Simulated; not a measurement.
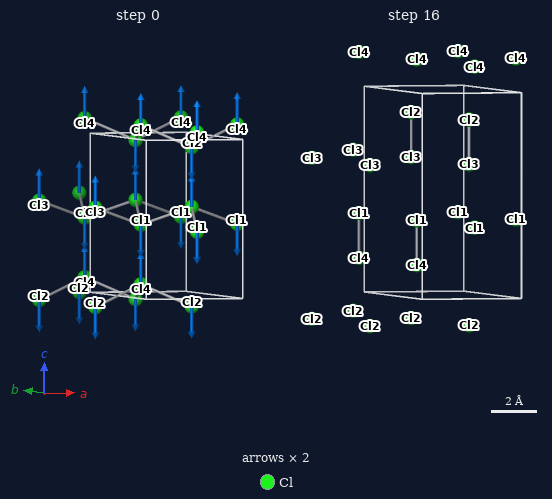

The structure of a crystal of Cl (built on the lonsdaleite_194 type) before (left) and after (right) a relaxation, at one scale. The blue arrows give the displacements (the part carried along by the change of the cell is left out), 2 times their true length.

The picture is a ball-and-stick view of the cell of the calculation, repeated 1 × 2 × 1 with one cell outlined, seen from a free direction.

Case: lonsdaleite type (P6_3/mmc, No. 194).

Method: DFT PBE, scalar-relativistic, plane waves, PAW. (plane-wave cutoff 420 eV; k-point mesh 12 × 12 × 8; occupations gaussian; smearing width 0.1 eV; no spin polarisation; cell and atoms relaxed; force threshold 0.01 eV/Å; at most 80 steps)

Question: Describe what moved and what it gained.

Answer: After 14 accepted moves (16 points after the start) the energy has fallen by 3.318 eV per cell of the calculation. Largest force component: 0.21 eV/Å at the start, 0.00031 eV/Å at the end. Pressure: 3.39 GPa at the start and 0.00 GPa at the end. At 2 points the geometry stayed and the basis and grid were re-selected for the new cell (energy shift of 16.2 meV per cell of the calculation at most each time). The largest moves relative to the cell, 0.73 Å, are those of Cl1, Cl2, Cl3 and Cl4. Cl2 goes along −c. The volume changes by +37.2 %, with a = b 4.327 → 4.456 Å (+3.0 %), c 7.139 → 9.237 Å (+29.4 %). Among the contacts that change: Cl1–Cl3 2.653 → 3.664 Å, Cl1–Cl4 2.677 → 2.010 Å. The space group stays P6_3/mmc (No. 194). The run took roughly 3 core-minutes on a shared host.
